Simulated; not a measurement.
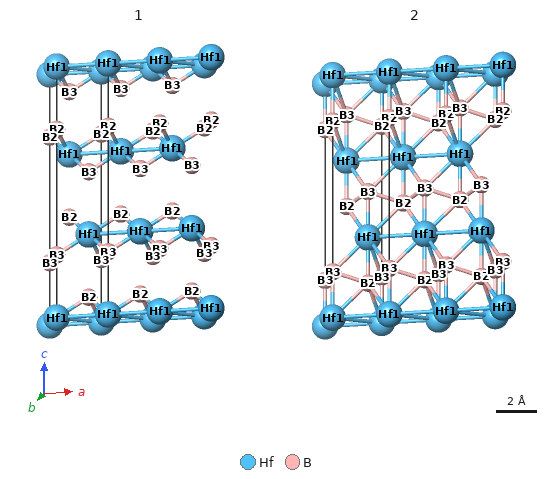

Two geometries of solid HfB2 (built on the cadmium chloride_166 type) (coarse preliminary run), drawn at one scale. One is the start of a relaxation, the other its converged end. The picture is a ball-and-stick view of the conventional cell (3 times the calculation's cell), repeated 3 × 1 × 1 with one cell outlined, seen from a free direction. Lengths and directions refer to the drawn axes.

Theory: DFT PBE, scalar-relativistic, plane waves, PAW. (plane-wave cutoff 420 eV; k-point mesh 9 × 9 × 9; occupations gaussian; smearing width 0.1 eV; no spin polarisation; cell and atoms relaxed; force threshold 0.04 eV/Å; at most 70 steps)

### Which of the two is the end point?

Structure 2 is the relaxed one. Case: cadmium chloride type (R-3m, No. 166). The largest moves relative to the cell, 0.76 Å, are those of B2 and B3. B3 goes along −c. Hf stays in place. Cell: a = b 2.845 → 3.132 Å (+10.1 %), c 12.888 → 12.443 Å (−3.4 %). Volume +17.0 %. Near-neighbour distances that change, for instance: Hf1–B2 3.222 → 2.352 Å, B2–B3 2.704 → 1.892 Å, Hf1–B2 (another image) 1.962 → 2.549 Å, Hf1–Hf1 2.845 → 3.132 Å. New near contacts form: B2–B3 (2.70 → 1.89 Å), Hf1–B2 (3.22 → 2.35 Å), Hf1–B3 (3.22 → 2.35 Å). Bond angles that change, for instance: Hf1–B3–Hf1 92.9° → 75.8°. The space group stays R-3m (No. 166). Over 8 accepted moves (10 points after the start) the energy falls by 3263 meV per atom. Largest force component: 7.6 eV/Å at the start, 0.0026 eV/Å at the end. Pressure: 113.00 GPa at the start and −0.01 GPa at the end. At 2 points the geometry stayed and the basis and grid were re-selected for the new cell (energy shift of 4.6 meV per atom at most each time).

Run time: the PBE cell relaxation behind this (3 atoms in its input) took 97 s on one thread (processor not recorded). Launch command: `dft run input.yaml --threads 1 --pin off --max-ram 2560MiB --backend cpu --events-out ev --progress --plain --runs-dir out`. The program was a development build.
